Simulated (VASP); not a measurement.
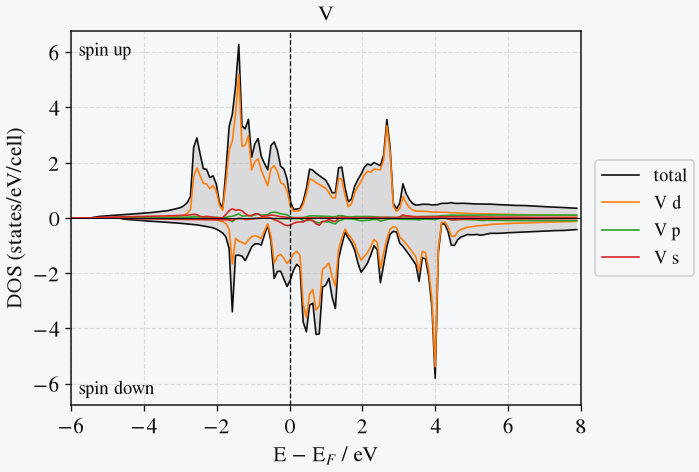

Density of states. Energies are counted from the Fermi level. The partial curves are projected inside the PAW spheres; the rest of the total lies in parts that aren't drawn and between the spheres. Spin-down states are drawn negative.

Structure: diamond-type V, space group Fd-3m (No. 227), 2 atoms in the primitive cell; cubic a = 5.467 Å.

Method: PBE, VASP PAW PBE potentials, release 64 (V_sv), collinear spin, typed start, no spin-orbit coupling, 10×10×10 k mesh in the self-consistent step, 520 eV cutoff, Fermi-Dirac smearing of 0.08 eV (VASP).

**Metal or insulator, and how many states lie at the Fermi level?**

It is a metal. The density of states is about 3.1 per eV and cell at the Fermi level (mean within 0.1 eV) and changes fast nearby: within 0.3 eV it runs from 2 to 4.2 per eV and cell.

**Which states dominate at the Fermi level?**

By projected weight, the states within 0.3 eV of the Fermi level are V d (87 %).

The density of states was taken on a 15×15×15 mesh with the tetrahedron method. The run ends ferromagnetic, with 3.75 μB a cell. The magnetic state is the one that this start led to; another may lie lower. This isn't the form of V at room conditions, which is bcc.

Timing: the VASP run behind this (2 atoms in its input) took 3 min (wall time) on one MPI rank of Intel Xeon Platinum 8488C (Sapphire Rapids). Command: `mpirun -np 1 vasp_std > vasp.out`. The host was shared, so the time is rough.
